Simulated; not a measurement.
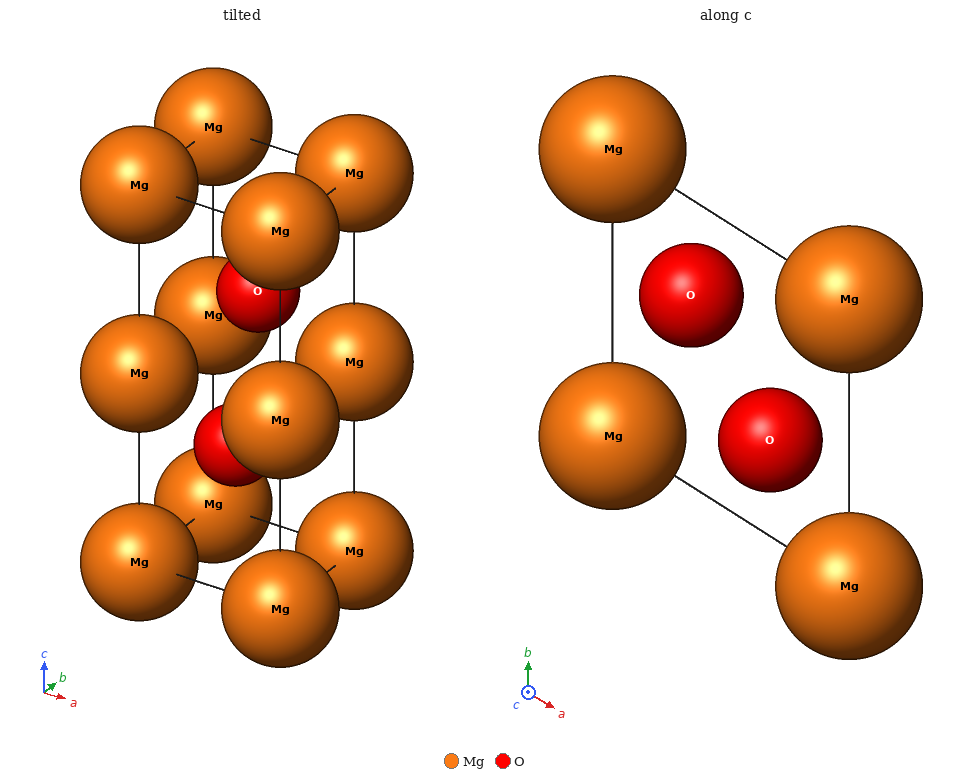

Spheres-only representation of a periodic structure, projected slightly off an axis and along the c axis. The parallelepiped is the unit cell.

MgO, a = 2.924 Å, b = 2.994 Å, c = 5.092 Å, α = 90.00°, β = 90.00°, γ = 122.39°. Strictly the space group is P2_1/m (No. 11, within 0.01 Å). It is a distorted form of a primitive hexagonal structure, space group P6_3/mmc (No. 194) within 0.25 Å: nickel arsenide (NiAs) type. The model was built from a structure type filled with these elements by a generator (whether the compound takes this form wasn't checked). The cell was then strained or its atoms displaced on purpose. The program was used for an electronic-structure calculation on it.

This one geometry was computed with an electronic-structure code (DFT, plane waves, PAW) at three levels of theory: PBE, r2SCAN and HSE06. It was relaxed with r2SCAN and then strained.

Question: Which level gives the highest pressure at this volume, and what does that say about its equilibrium volume?

Answer: Highest: PBE (6.1 GPa), which points to the largest equilibrium volume. Lowest, with the smallest volume: r2SCAN (0.5 GPa) and HSE06 (0.1 GPa). Levels within 0.5 GPa of each other can't be told apart.

Question: How does the band gap change with the level of theory?

Answer: PBE: a gap of 4.32 eV, direct; r2SCAN: a gap of 5.19 eV, direct; HSE06: a gap of 6.06 eV, direct.

Question: Collect the results in a table.

Answer:
| level | cutoff (eV) | k-mesh of the run's cell | gap (eV) | pressure (GPa) |
| --- | --- | --- | --- | --- |
| PBE | 420 | 12×12×6 | 4.32 | 6.1 |
| r2SCAN | 500 | 12×12×6 | 5.19 | 0.5 |
| HSE06 | 420 | 9×9×4 | 6.06 | 0.1 |

Gaps are taken on the k-mesh, the band path or extra points of each run.

Wall times with 4 atoms in the input: PBE single point, 6.3 s; r2SCAN single point, 14 s; HSE06 single point, 2 min. They ran on 4 threads of Arm Neoverse N1. Launch command: `dft run input.yaml --threads 4 --pin off --max-ram 3686MiB --backend cpu --events-out ev --progress --plain --runs-dir out`. Each time covers all that its run computed. The hosts were shared, so the times are rough. The program was a development build.
